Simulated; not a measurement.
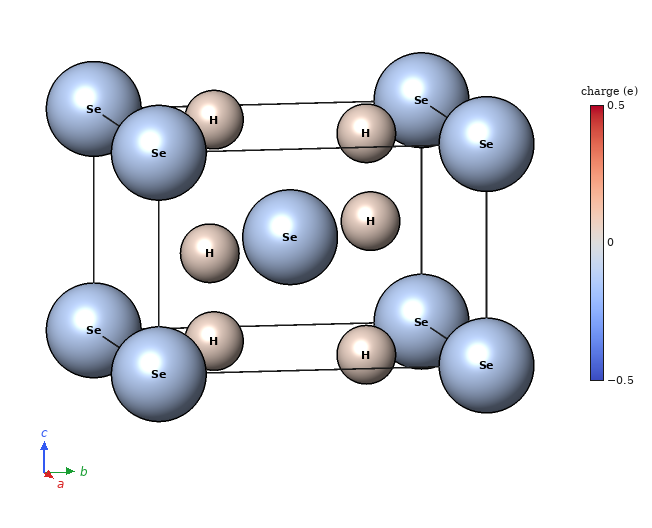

Spheres-only representation of a periodic structure, projected slightly off an axis. The simulation cell is drawn as a box. The atoms of this H2Se cell are coloured by their Bader charge.

Method used: unnamed code, DFT, PAW plane waves, r2SCAN, spin-orbit. It ran with an energy cutoff of 500 eV, a 5×5×8 k-point grid, Fermi-Dirac smearing of 0.023 eV, no moments seeded, so the run stays non-magnetic, spinor wavefunctions. The pressure of the cell is -10 GPa.

Question: Describe the charge distribution among the elements.

Answer: Most positive: H; most negative: Se. Charges: about H +0.1 e; Se -0.1 e. Little charge moves, as in a metallic or covalent solid.

The structure is a generated cell, made by putting these elements into a known structure type (the compound may or may not exist in this form); no relaxation was done. It went into a calculation with the program.

At this level of theory the cell isn't at rest (stretched, at -10 GPa), so its distances can differ from those at equilibrium, the more so the softer the solid.

Timing: the run behind this (6 atoms in its input) took 53 s (wall time) on 2 threads (processor not recorded). The program was a development build.
